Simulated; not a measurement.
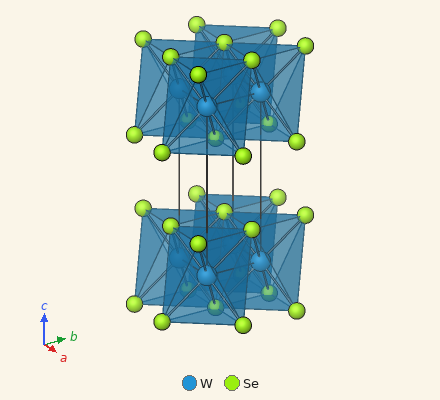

WSe₂ (P-3m1, No. 164): coordinates from a relaxation at fixed volume with the program, DFT PBEsol, scalar-relativistic, plane waves, PAW; the starting structure was generated, so it need not be a known form of this composition.

```cif
data_structure
_symmetry_space_group_name_H-M 'P-3m1'
_symmetry_Int_Tables_number 164
_cell_length_a 3.2461
_cell_length_b 3.2461
_cell_length_c 6.8379
_cell_angle_alpha 90.000
_cell_angle_beta 90.000
_cell_angle_gamma 120.000
_cell_volume 62.40
loop_
_atom_site_label
_atom_site_type_symbol
_atom_site_symmetry_multiplicity
_atom_site_Wyckoff_symbol
_atom_site_fract_x
_atom_site_fract_y
_atom_site_fract_z
_atom_site_occupancy
W1 W 1 a 0.00000 0.00000 0.00000 1
Se1 Se 2 d 0.33333 0.66667 0.25120 1
```

What will a dark-field STEM-like image along [201] show? The image is simulated as a sum over atoms of Z^1.7, blurred by a 0.63 Å probe (no channelling). The probe carries 15 % of its weight in a tail 2.5 times as wide. The display is stretched by a gamma of 0.65; percentages refer to the linear signal. A slight drift was added.

Answer. The columns repeat on a centred rectangular net of 2.35 × 5.62 Å (plane group c2mm). The brightest columns hold 1 W per repeat; in falling brightness follow 1 Se (about 25 %). Brightness is counted from the darkest point of the image. The closest visible columns (W and Se) are 0.94 Å apart in projection. Along the beam the structure repeats every 9.43 Å (by the cell; the image doesn't show it).

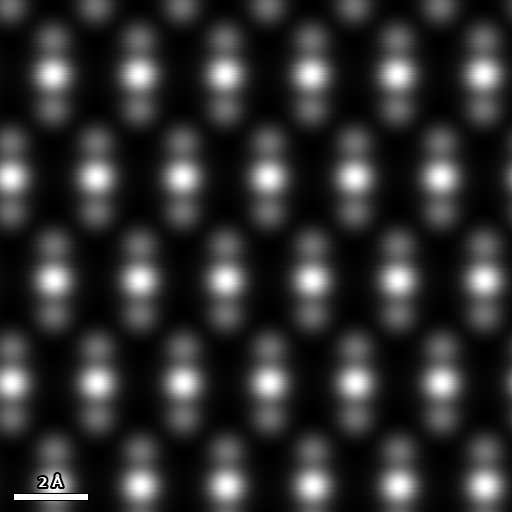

The simulated image.

The PBEsol fixed-volume relaxation behind this (3 atoms in its input) needed 51 s (wall time) on 4 threads (processor not recorded). The program was a development build.
